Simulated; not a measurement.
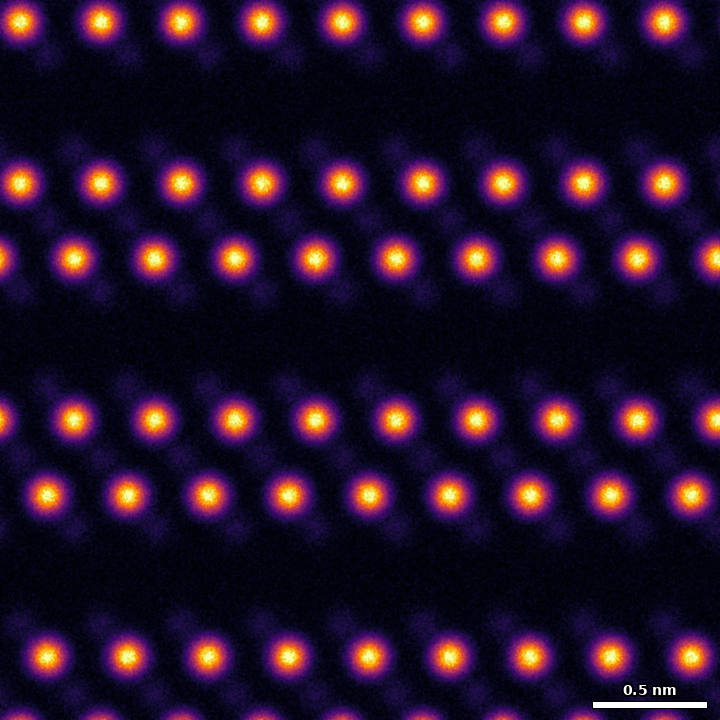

Z-contrast image of Th$_{2}$S$_{3}$. Simulated incoherent Z contrast: every atom adds Z^1.7 spread by a probe of 1.12 Å full width; channelling and multiple scattering are left out. The display is stretched by a gamma of 0.8; percentages refer to the linear signal. Shot noise was added.

### What two-dimensional lattice does the image show, and how large is its cell?

The pattern repeats on an oblique net of 3.6 × 10.5 Å with an angle of 96°.

### What is the plane group of the image?

p2: twofold rotation points, no mirror or glide lines.

The crystal is Th2S3 (R-3m, No. 166) seen along [100]. Structure: coordinates from a relaxation at fixed volume with DFT PBE, scalar-relativistic, plane waves, PAW; the starting structure was generated, so it need not be a known form of this composition.

Time and hardware: the PBE fixed-volume relaxation behind this (5 atoms in its input) took 97 s of wall time on 4 threads (processor not recorded). The program was a development build.
